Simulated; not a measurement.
# Geometry relaxation of AlRu (part 2 of 2)

The same run, continued: AlRu (P6₃/mmc, 4 atoms in the cell); DFT, PBE, PAW with the program's default frozen-core files, scalar-relativistic, no spin polarisation; cutoff 420 eV, 11×11×6 k-mesh, Fermi–Dirac smearing of 0.08 eV. Its volume is 0.72 times that of the source entry. It belongs to a series of runs on one base structure; here: shape and atoms relaxed at 0.72 of the volume.

Geometry of the input (Å; fractional positions):
```
2.5937  0.0000  0.0000
-1.2969  2.2462  0.0000
0.0000  0.0000  6.9844
Ru 0.0000  0.0000  0.0000
Ru 0.0000  0.0000  0.5000
Al 0.3333  0.6667  0.2500
Al 0.6667  0.3333  0.7500
```

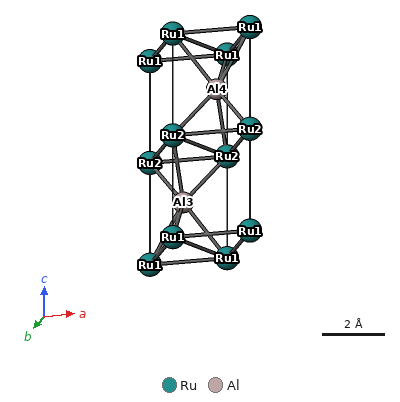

**Figure 1.** The geometry at step 3 of the log (ball-and-stick view of the cell of the calculation, seen at an oblique angle; atoms are numbered from 1 in the order of the input).

```
basis re-selected at this cell: Δ(F+E_penalty+E_count) = +3.047e-5 eV, ΔP = +0.009 GPa vs the last step (what re-selecting the basis moved, of the pressure what is left beyond the Pulay correction that the steps carried, after the strain that the cell walked since its last selection, with what the two solves' SCF thresholds leave and, on support functions, any second-order correction that the steps lacked; it is no measure of the basis error at this ecutwfc). This SCF's stress stands 1.04e-2 GPa from its target on what of the cell is left free (relax.cell.stress_tol is 1.90e-1 GPa) and its largest allowed force component is 2.20e-17 eV/Å (relax.f_tol is 5.00e-3 eV/Å): within both
SCF converged after 6 iterations
Free energy (F): -12829.553024 eV
Harris-Foulkes:  -12829.553024 eV  (|F-HF|=3.64e-12)
Internal energy: -12829.520637 eV  (E = F + TS)
E sigma→0 (E₀):  -12829.536831 eV
Entropy (-TS):   -0.032387 eV (-8.097 meV/atom)
Fermi energy:    22.665008 eV
--- Per-component energies (eV) ---
  E_band       = -30.139988
  E_kinetic    = 1126.702722
  E_local      = -3321.910604  (includes V_loc(G=0)·N_el)
  E_nonlocal   = 718.619441
  E_hartree    = 1232.729030
  E_xc         = -478.356455
  E_vxc        = -559.801735  (∫ρ·V_xc dr)
  E_paw        = -7863.360480  (= ΣΔE_a)
  E_vpaw       = -459.207504  (= ΣTr[D̂ρ^β])
  E_aug_tail   = -0.000362  (compensation charges beyond the density's cutoff)
  E_ewald      = -4243.943928
  E_smearing   = -0.032387  (= −TS)
  E_closure    = 0.000000  (closes the sum)
  Σ components = -12829.553024   (vs F -12829.553024, Δ=0.00e0)
--- Forces (eV/Å), atoms counted from 1 ---
  atom   1  Ru    -0.00000000    -0.00000000     0.00000000
  atom   2  Ru    -0.00000000     0.00000000     0.00000000
  atom   3  Al    -0.00000000     0.00000000     0.00000000
  atom   4  Al    -0.00000000    -0.00000000     0.00000000
  max |Σ_I F_I| component: 9.25e-18 eV/Å
--- Stress (GPa, compression-positive) ---
      127.912802      -0.000000       0.000000
        0.000000     127.912802       0.000000
        0.000000       0.000000     127.928468
  P = ⅓ Tr σ = 127.9180 GPa (1279.180 kbar)
--- Band table (eV; the first three rows and the last of 64) ---
  k-point 0: bands = ["-49.8136", "-49.8105", "-20.0033", "-19.9411", "-19.2972", "-19.2972", "-19.2961", "-19.2961", "10.6916", "13.4511", "14.9712", "16.4418", "19.6262", "20.0007", "20.0007", "20.0180", "20.0180", "22.3661", "22.3661", "22.7867", "22.8128", "22.8128", "31.2745"]
  k-point 1: bands = ["-49.8134", "-49.8107", "-19.9991", "-19.9453", "-19.2972", "-19.2972", "-19.2962", "-19.2962", "10.8030", "13.0390", "15.3196", "16.4239", "19.7793", "20.0019", "20.0019", "20.0169", "20.0169", "22.3938", "22.3938", "22.5121", "22.7805", "22.7805", "31.4519"]
  k-point 2: bands = ["-49.8129", "-49.8113", "-19.9877", "-19.9567", "-19.2970", "-19.2970", "-19.2964", "-19.2964", "11.1304", "12.3216", "15.8334", "16.3532", "20.0052", "20.0052", "20.0139", "20.0139", "20.2458", "21.8204", "22.4710", "22.4710", "22.6940", "22.6940", "31.8281"]
  k-point 63: bands = ["-49.5811", "-49.5811", "-20.3077", "-20.3077", "-20.0604", "-20.0604", "-19.7288", "-19.7288", "16.6067", "16.6067", "17.4261", "17.4261", "18.4854", "18.4854", "18.6452", "18.6452", "19.5836", "19.5836", "25.3901", "25.3901", "25.9241", "25.9241", "28.1626"]
--- Relaxed structure (3 steps of the walk, 3 accepted, 1 SCFs on fresh bases) ---
  F+E_penalty+E_count = -12829.55302426 eV   max|allowed force component| = 2.197e-17 eV/Å   (the final SCF, on the basis selected at the relaxed cell)
  cell:  # Å, volume = 40.6914 Å³
    - [2.5732285111162483, 0.0, 0.0]
    - [-1.2866142555581241, 2.228481260369079, 0.0]
    - [0.0, 0.0, 7.096034946289709]
  atoms:
    - { symbol: Ru, position: [-5.342787243028957e-35, -1.163308464857624e-34, 2.0409385580384765e-51] }
    - { symbol: Ru, position: [-5.414152140693251e-35, -1.15437711387983e-34, 0.5] }
    - { symbol: Al, position: [0.3333333333333333, 0.6666666666666666, 0.25] }
    - { symbol: Al, position: [0.6666666666666667, 0.3333333333333333, 0.7500000000000002] }
```

### File rho_z.tsv
```
# z_ang	rho[e/angstrom^3]
# format = dft-planar-average/11
# lattice	2.573228511	0.000000000	0.000000000
# lattice	-1.286614256	2.228481260	0.000000000
# lattice	0.000000000	0.000000000	7.096034946
# sites	4
# site	44	0.000000000	-0.000000000	0.000000000
# site	44	0.000000000	-0.000000000	3.548017473
# site	13	0.000000000	1.485654174	1.774008737
# site	13	1.286614256	0.742827087	5.322026210
0.000000	2.419202e0
0.147834	2.328384e0
0.295668	2.034621e0
0.443502	1.571031e0
0.591336	1.088612e0
0.739170	7.288302e-1
0.887004	5.252623e-1
1.034838	4.204794e-1
1.182672	3.534555e-1
1.330507	3.045507e-1
1.478341	2.700124e-1
1.626175	2.498688e-1
1.774009	2.431580e-1
1.921843	2.498688e-1
2.069677	2.700124e-1
2.217511	3.045507e-1
2.365345	3.534555e-1
2.513179	4.204794e-1
2.661013	5.252623e-1
2.808847	7.288302e-1
2.956681	1.088612e0
3.104515	1.571031e0
3.252349	2.034621e0
3.400183	2.328384e0
3.548017	2.419202e0
3.695852	2.328384e0
3.843686	2.034621e0
3.991520	1.571031e0
4.139354	1.088612e0
4.287188	7.288302e-1
4.435022	5.252623e-1
4.582856	4.204794e-1
4.730690	3.534555e-1
4.878524	3.045507e-1
5.026358	2.700124e-1
5.174192	2.498688e-1
5.322026	2.431580e-1
5.469860	2.498688e-1
5.617694	2.700124e-1
5.765528	3.045507e-1
5.913362	3.534555e-1
6.061197	4.204794e-1
6.209031	5.252623e-1
6.356865	7.288302e-1
6.504699	1.088612e0
6.652533	1.571031e0
6.800367	2.034621e0
6.948201	2.328384e0
```

### File v_z.tsv
```
# z_ang	v_es[eV]	v_tot[eV]
# format = dft-planar-average/11
# xc	pbe
# density_cutoff_ev	1680
# datasets	Ru=:simpson_from_first_knot:soft	Al=:simpson_from_first_knot:soft
# lattice	2.573228511	0.000000000	0.000000000
# lattice	-1.286614256	2.228481260	0.000000000
# lattice	0.000000000	0.000000000	7.096034946
# sites	4
# site	44	0.000000000	-0.000000000	0.000000000
# site	44	0.000000000	-0.000000000	3.548017473
# site	13	0.000000000	1.485654174	1.774008737
# site	13	1.286614256	0.742827087	5.322026210
0.000000	-9.241243e0	-2.650585e1
0.147834	-7.710794e0	-2.481791e1
0.295668	-3.538685e0	-2.016585e1
0.443502	2.267993e0	-1.352346e1
0.591336	8.405453e0	-6.308513e0
0.739170	1.338484e1	-1.866036e-1
0.887004	1.586141e1	3.224815e0
1.034838	1.584671e1	3.840958e0
1.182672	1.487446e1	3.213181e0
1.330507	1.408390e1	2.310101e0
1.478341	1.370723e1	1.634555e0
1.626175	1.357314e1	1.308589e0
1.774009	1.353553e1	1.195310e0
1.921843	1.357314e1	1.308589e0
2.069677	1.370723e1	1.634555e0
2.217511	1.408390e1	2.310101e0
2.365345	1.487446e1	3.213181e0
2.513179	1.584671e1	3.840958e0
2.661013	1.586141e1	3.224815e0
2.808847	1.338484e1	-1.866036e-1
2.956681	8.405453e0	-6.308513e0
3.104515	2.267993e0	-1.352346e1
3.252349	-3.538685e0	-2.016585e1
3.400183	-7.710794e0	-2.481791e1
3.548017	-9.241243e0	-2.650585e1
3.695852	-7.710794e0	-2.481791e1
3.843686	-3.538685e0	-2.016585e1
3.991520	2.267993e0	-1.352346e1
4.139354	8.405453e0	-6.308513e0
4.287188	1.338484e1	-1.866036e-1
4.435022	1.586141e1	3.224815e0
4.582856	1.584671e1	3.840958e0
4.730690	1.487446e1	3.213181e0
4.878524	1.408390e1	2.310101e0
5.026358	1.370723e1	1.634555e0
5.174192	1.357314e1	1.308589e0
5.322026	1.353553e1	1.195310e0
5.469860	1.357314e1	1.308589e0
5.617694	1.370723e1	1.634555e0
5.765528	1.408390e1	2.310101e0
5.913362	1.487446e1	3.213181e0
6.061197	1.584671e1	3.840958e0
6.209031	1.586141e1	3.224815e0
6.356865	1.338484e1	-1.866036e-1
6.504699	8.405453e0	-6.308513e0
6.652533	2.267993e0	-1.352346e1
6.800367	-3.538685e0	-2.016585e1
6.948201	-7.710794e0	-2.481791e1
```

### Trajectory as extended XYZ (Å, eV, eV/Å), 4 frames, from step=1 to step=4
```
4
Lattice="2.5937 0.0000 0.0000 -1.2969 2.2462 0.0000 0.0000 0.0000 6.9844" Properties=species:S:1:pos:R:3:forces:R:3 step=1 energy=-12829.53262 pressure_GPa=128.04
Ru    0.0000    0.0000    0.0000    0.0000   0.0000   0.0000
Ru    0.0000    0.0000    3.4922    0.0000   0.0000   0.0000
Al    0.0000    1.4975    1.7461    0.0000   0.0000   0.0000
Al    1.2969    0.7487    5.2383    0.0000   0.0000   0.0000
4
Lattice="2.5805 0.0000 0.0000 -1.2902 2.2347 0.0000 0.0000 0.0000 7.0563" Properties=species:S:1:pos:R:3:forces:R:3 step=2 energy=-12829.55044 pressure_GPa=127.93
Ru    0.0000    0.0000    0.0000    0.0000   0.0000   0.0000
Ru    0.0000    0.0000    3.5282    0.0000   0.0000   0.0000
Al    0.0000    1.4898    1.7641    0.0000   0.0000   0.0000
Al    1.2902    0.7449    5.2922    0.0000   0.0000   0.0000
4
Lattice="2.5732 0.0000 0.0000 -1.2866 2.2285 0.0000 0.0000 0.0000 7.0960" Properties=species:S:1:pos:R:3:forces:R:3 step=3 energy=-12829.55306 pressure_GPa=127.91
Ru    0.0000    0.0000    0.0000    0.0000   0.0000   0.0000
Ru    0.0000    0.0000    3.5480    0.0000   0.0000   0.0000
Al    0.0000    1.4857    1.7740    0.0000   0.0000   0.0000
Al    1.2866    0.7428    5.3220    0.0000   0.0000   0.0000
4
Lattice="2.5732 0.0000 0.0000 -1.2866 2.2285 0.0000 0.0000 0.0000 7.0960" Properties=species:S:1:pos:R:3:forces:R:3 step=4 energy=-12829.55302 pressure_GPa=127.92
Ru    0.0000    0.0000    0.0000    0.0000   0.0000   0.0000
Ru    0.0000    0.0000    3.5480    0.0000   0.0000   0.0000
Al    0.0000    1.4857    1.7740    0.0000   0.0000   0.0000
Al    1.2866    0.7428    5.3220    0.0000   0.0000   0.0000
```

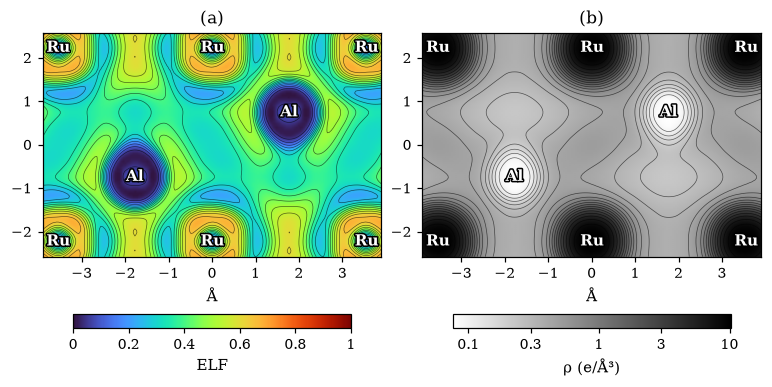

**Figure 2.** (a) electron localisation function; (b) valence charge density (pseudo) on the (110) plane of the conventional cell. The section cuts through Ru and Al sites. Al–Ru (2.31 Å): ρ at the midpoint is about 0.59 e/Å³; the ELF is about 0.40 at the midpoint; no localised pair between them. Away from the nuclei the density in this plane falls to 0.22 e/Å³ at its lowest. The strong features right at Ru lie inside the PAW spheres (semicore, d or f shells) and say nothing about bonding. The fields are those of the smooth PAW valence density.

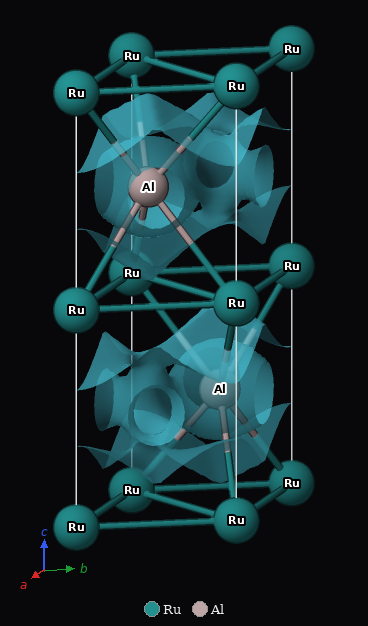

**Figure 3.** Isosurface of the ELF at 0.4 (cyan), seen slightly off an axis. Only the valence region is drawn (cores and ρ < 0.01 e/Å³ removed). Sticks mark near contacts. The outline is the cell set on symmetry axes. Profiles from the grid: Al–Ru (2.31 Å): the ELF is about 0.40 at the midpoint (no localised pair between them). Ru–Ru (2.57 Å): the ELF is about 0.30 at the midpoint (no shared electron pair).

Time and hardware: the run behind this (4 atoms in its input) took 16 s of wall time on one thread of Intel Xeon Platinum 8375C (Ice Lake), with a peak memory of 0.4 GiB. Command: `dft run input.yaml --threads 1 --pin off --max-ram 3072MiB --backend cpu --events-out ev --progress --plain --runs-dir out`. The host was shared, so the time is rough. The program was a development build.
